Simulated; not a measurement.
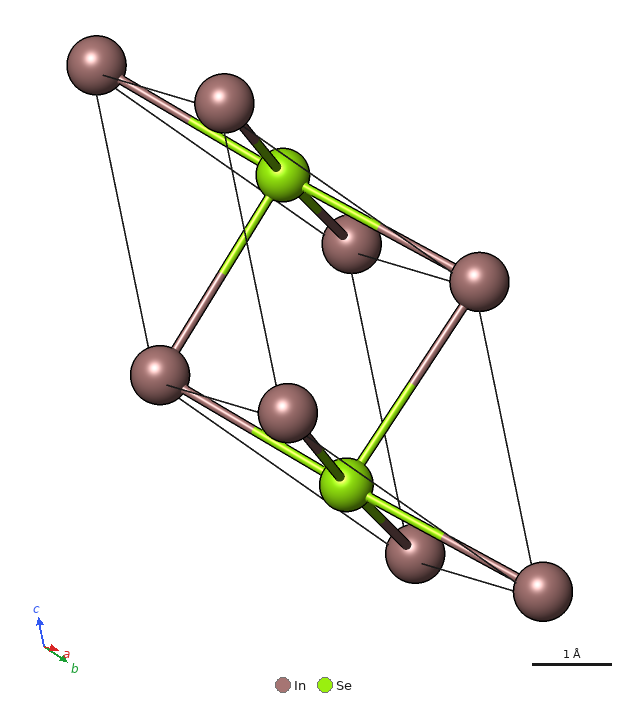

We look at a ball-and-stick model of the crystal slightly off an axis. One cell (the run's own, in a reduced setting) is outlined, and atoms on its boundary appear in each equivalent place.

```yaml
crystal:
  lattice:
    - [-3.05583, -0.00034, -3.03824]
    - [3.06194, -0.00791, -3.04434]
    - [0.00073, -3.07218, 3.03716]
  atoms:
    - { symbol: In, position: [0.02015, 0.01634, 0.03314] }
    - { symbol: Se, position: [0.49560, 0.50491, 0.01894] }
```

Calculation details: unnamed code, DFT, PAW plane waves, r2SCAN; a basis cut at 500 eV, k-points about 0.36 Å⁻¹ apart, Fermi-Dirac smearing of 0.1 eV, no spin polarisation.

Q: Give the Bader charge of each element.

A: In +0.88 e; Se -0.88 e.

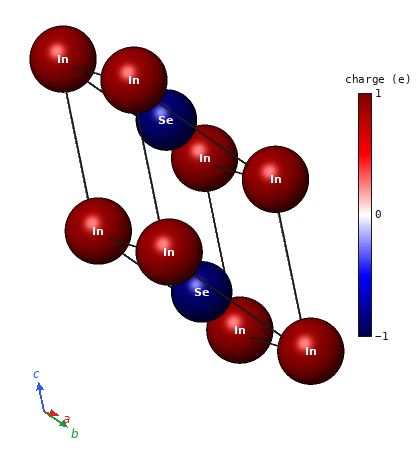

The atoms coloured by those charges.

Where the cell comes from: a generated cell, made by putting these elements into a known structure type (the compound may or may not exist in this form), with the atoms shaken. No relaxation was applied. It went into a calculation with the program.

At this level of theory the cell isn't at rest (stretched, at -5 GPa), so its distances can differ from those at equilibrium, the more so the softer the solid.

Timing: the run behind this (2 atoms in its input) took 28 s of wall time on one thread (processor not recorded). The program was a development build.
